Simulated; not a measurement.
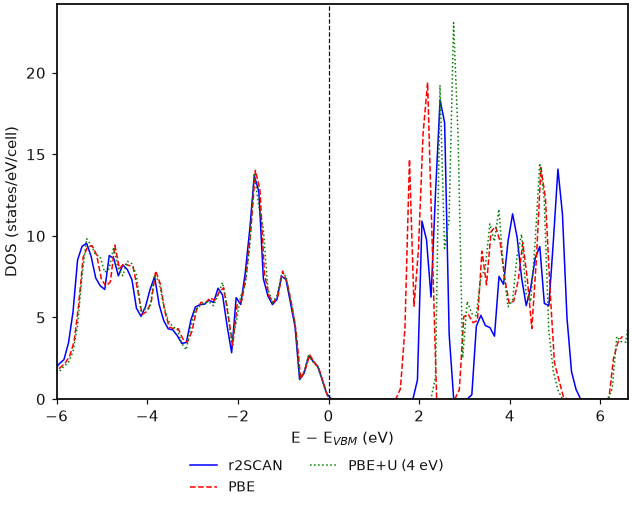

Total densities of states of ZrTi2O6, space group P-3m1, 9 atoms in the cell, by three methods on the same cell. Each is counted from its own valence-band top.

What changes from one method to the other?

r2SCAN gives a gap of 1.92 eV, PBE gives a gap of 1.57 eV and PBE+U (4 eV) gives a gap of 2.32 eV.

Settings. r2SCAN: DFT r2SCAN, scalar-relativistic, plane waves, PAW, no spin polarisation, 12×12×4 k mesh, 500 eV cutoff, Gaussian smearing of 0.02 eV. PBE: DFT PBE, scalar-relativistic, plane waves, PAW, no spin polarisation, 12×12×4 k mesh, 420 eV cutoff, Gaussian smearing of 0.02 eV. PBE+U (4 eV): DFT PBE+U, scalar-relativistic, plane waves, PAW, Ueff = 4 eV on Ti d, no spin polarisation, 12×12×4 k mesh, 420 eV cutoff, Gaussian smearing of 0.02 eV.

The structure is an invented one, so it need not be a known or stable phase.

Wall time of the runs with 9 atoms in the input: PBE single point, 4.9 min; PBE+U single point, 5.5 min; r2SCAN single point, 6.6 min. They ran on one thread of Intel Xeon at 2.5 GHz (Skylake/Cascade Lake). This isn't a like-for-like benchmark. The hosts were shared, and the program was a development build.
